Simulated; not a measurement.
```
Al In As
1.0
     4.06685    0.00000    0.00000
     0.00000    4.06685    0.00000
     0.00000    0.00000   17.28879
Al In As
4 2 6
Cartesian
  2.0334 2.0334 5.6922
  0.0000 0.0000 14.3366
  0.0000 0.0000 2.9522
  2.0334 2.0334 11.5966
  2.0334 2.0334 0.0000
  0.0000 0.0000 8.6444
  2.0334 0.0000 7.0376
  0.0000 2.0334 15.6820
  2.0334 0.0000 1.6068
  0.0000 2.0334 10.2512
  0.0000 2.0334 4.3222
  2.0334 0.0000 12.9666
```

Space group I-4m2; a structure generated by program, which may or may not match a known phase; changed on purpose from its base cell (volume × 0.94, shape and atoms relaxed); computed pressure about 4 GPa in this cell.

These are results of an electronic-structure code, DFT PBE, scalar-relativistic, plane waves, PAW, not measurements.

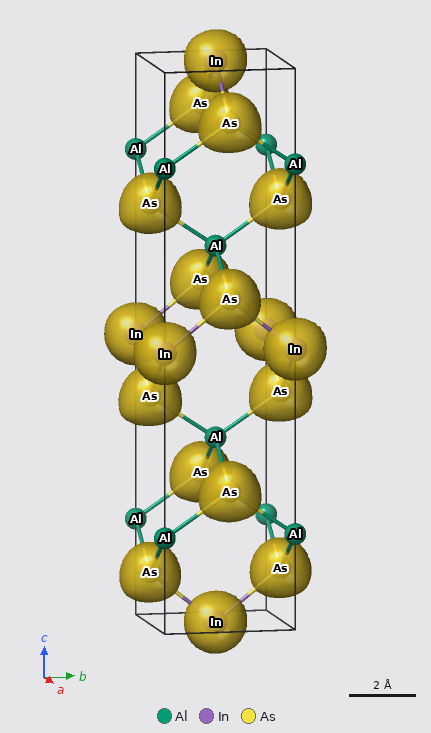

Al2InAs3. Isosurface of the valence electron density at 0.6 e/Å³ (yellow), seen slightly off an axis. Sticks mark near contacts.

Which contacts does the surface bridge?

At this value the density breaks into separate islands; it holds about 70 % of the electrons treated as valence (semicore included). It bridges none of the near contacts. It is pinched off along the sampled Al–As (2.44 Å) and In–As (2.59 Å) contacts. On the grid the lowest density along these lines, outside the cores, is 0.36 e/Å³ (Al–As, 2.44 Å) and 0.43 e/Å³ (In–As, 2.59 Å).

Metal or insulator at this level of theory?

It is gapped, with a Kohn–Sham gap of 1.2 eV at the computed k-points (the band edges may lie off the mesh, which would make the gap smaller).

A run of the PBE fixed-volume relaxation behind this (6 atoms in its input) needed 58 s of wall time on 4 threads of Arm Neoverse V2, with a peak memory of 0.77 GiB. Launch command: `dft run input.yaml --threads 4 --pin off --max-ram 8192MiB --backend cpu --events-out ev --progress --plain --runs-dir out`. The host was shared, so the time is rough. The program was a development build.
